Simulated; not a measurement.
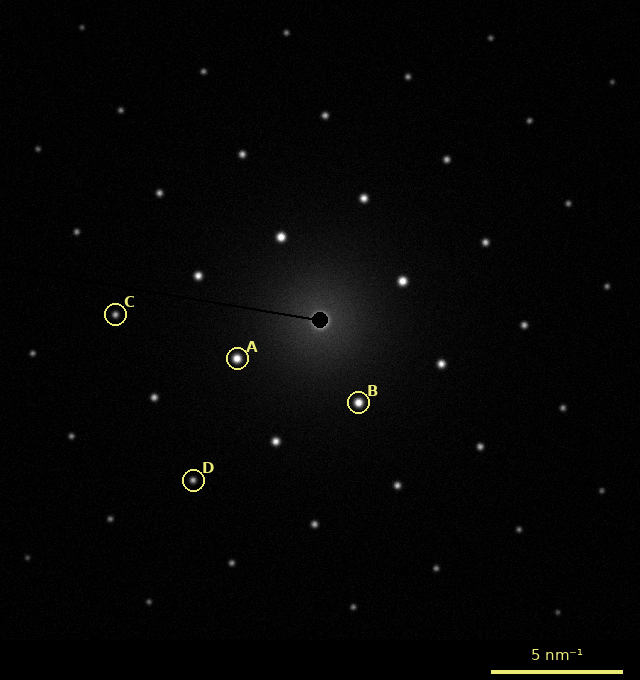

The pattern is a kinematic simulation for 120 kV electrons (no multiple scattering; isotropic B = 1 Å²). The zone axis points towards the electron source and the pattern is seen from the source side.

Ce, space group Pm-3m (No. 221), a = 2.85 Å. Structure: the geometry relaxed with the program, DFT, PBEsol, plane waves (420 eV) with PAW, scalar-relativistic; the starting structure was generated, so it need not be a known form of this composition.

```cif
data_structure
_symmetry_space_group_name_H-M 'Pm-3m'
_symmetry_Int_Tables_number 221
_cell_length_a 2.8462
_cell_length_b 2.8462
_cell_length_c 2.8462
_cell_angle_alpha 90.000
_cell_angle_beta 90.000
_cell_angle_gamma 90.000
_cell_volume 23.06
loop_
_atom_site_label
_atom_site_type_symbol
_atom_site_symmetry_multiplicity
_atom_site_Wyckoff_symbol
_atom_site_fract_x
_atom_site_fract_y
_atom_site_fract_z
_atom_site_occupancy
Ce1 Ce 1 a 0.00000 0.00000 0.00000 1
```

Spot A is indexed -1 0 0 and spot B 0 -1 0.

Question: Index the other marked spots.

Answer: C = 2A − B = -2 1 0 (d = 1.273 Å). D = 2A + B = -2 -1 0 (d = 1.273 Å).

Question: Which zone axis is this?

Answer: The cross product of A and B is parallel to [001]; every spot obeys hu + kv + lw = 0.

Question: What are the spacings of A and B and the angle between them?

Answer: d(A) = 2.846 Å, d(B) = 2.846 Å, and the angle is 90.0°.

Timing: the PBEsol relaxation behind this needed 36 s of wall time on 4 threads of Intel Xeon at 2.5 GHz (Skylake/Cascade Lake), with a peak memory of 0.35 GiB. Command: `dft run input.yaml --threads 4 --pin off --max-ram 8192MiB --backend cpu --events-out ev --progress --plain --runs-dir out`. The host was shared, so the time is rough. The program was a development build.
